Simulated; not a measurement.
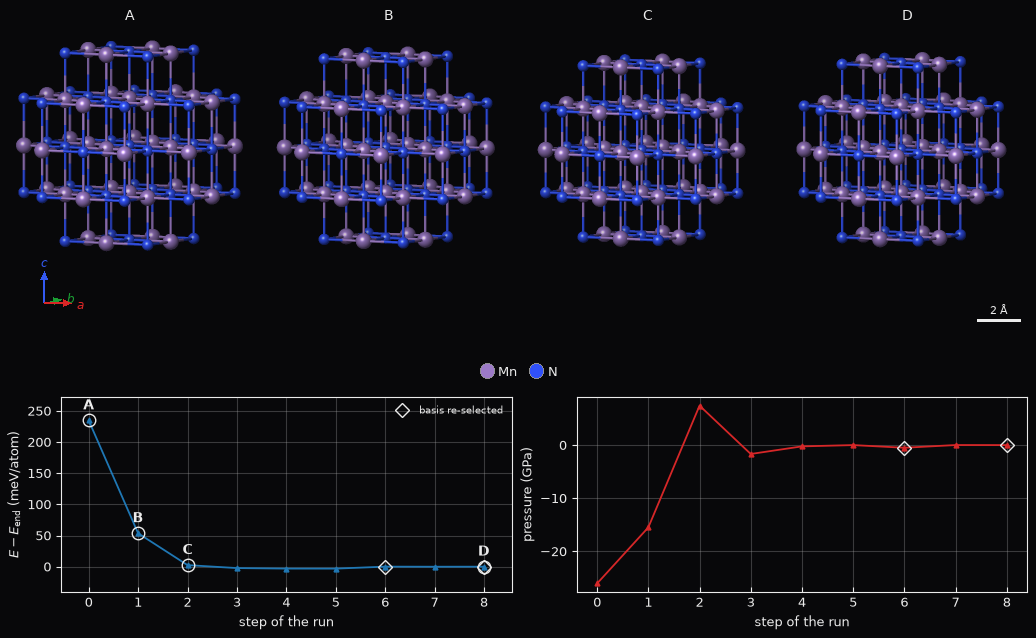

Frames of a relaxation of crystalline MnN (a generated structure, set up in Fm-3m), marked on the history of the run. A ball-and-stick model of the conventional cell (4 times the calculation's cell), seen from a free direction. Lengths and directions refer to the drawn axes.

Case: cell and atoms relaxed from a first guess.

All numbers below come from DFT, PBE, PAW with the program's default frozen-core files, scalar-relativistic. Set-up: plane-wave cutoff 420 eV; k-point mesh 14 × 14 × 14; occupations fermi dirac; smearing width 0.05 eV; collinear spin; cell and atoms relaxed; force threshold 0.005 eV/Å; at most 80 steps.

Q: Describe the path.

A: After 6 accepted moves (8 points after the start) the energy has fallen by 235 meV per atom. All forces vanish by symmetry, so only the cell relaxes. Pressure: −26.04 GPa at the start and 0.00 GPa at the end. At 2 points the geometry stayed and the basis and grid were re-selected for the new cell (energy shift of 3.2 meV per atom at most each time). The atoms keep their places relative to the cell (all moves are under 0.005 Å). The volume changes by −22.2 %, with a = b = c 4.465 → 4.107 Å (−8.0 %). Some distances before and after: Mn–N 2.232 → 2.053 Å. The space group stays Fm-3m (No. 225). From step 0 to 1: volume −12.0 %, energy −181 meV per atom. From step 1 to 2: volume −14.5 %, energy −51.1 meV per atom. From step 2 to 8: volume +3.4 %, energy −2.5 meV per atom.

The run behind this (2 atoms in its input) took 22 s of wall time on one thread (processor not recorded). Command: `dft run input.yaml --threads 1 --pin off --max-ram 3072MiB --backend cpu --events-out ev --progress --plain --runs-dir out`. The program was a development build.
